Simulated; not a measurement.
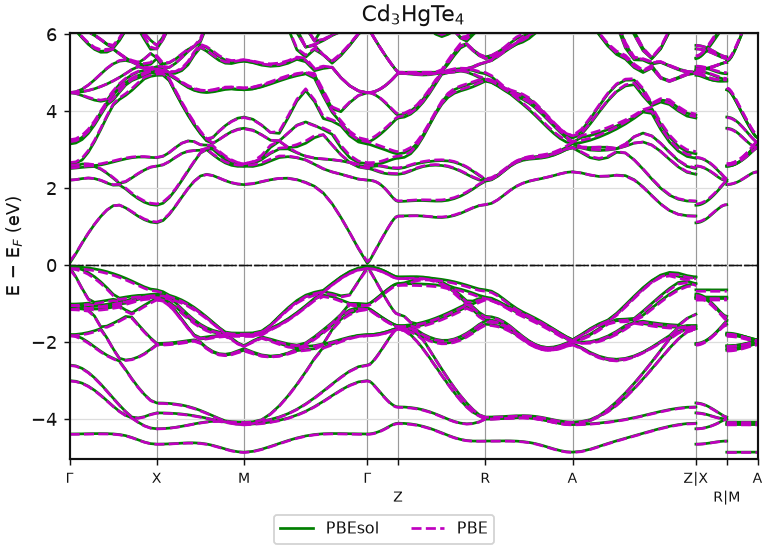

Band structures of Cd₃HgTe₄, space group P-4m2 (No. 115), 8 atoms in the cell, by two methods on the same cell. Each is counted from its own Fermi level.

Question: How do the methods compare?

Answer: PBEsol gives a gap of 0.09 eV along the path and PBE gives a gap of 0.18 eV along the path. Over the top 3 filled bands the two differ by 0.03 eV on average.

Settings. PBEsol: DFT PBEsol, scalar-relativistic, plane waves, PAW, no spin polarisation, 8×8×4 k mesh, 420 eV cutoff, Gaussian smearing of 0.01 eV. PBE: DFT PBE, scalar-relativistic, plane waves, PAW, no spin polarisation, 8×8×4 k mesh, 420 eV cutoff, Gaussian smearing of 0.01 eV.

The structure is an invented one, so it need not be a known or stable phase. Spin-orbit coupling is left out, which matters for Hg and Te.

Timing: of two timed runs behind this (inputs of 8 atoms), the shorter took 70 s of wall time and the longer 89 s, on 4 threads of Intel Xeon 6975P-C (Granite Rapids). The hosts were shared, so the times are rough. The program was a development build.
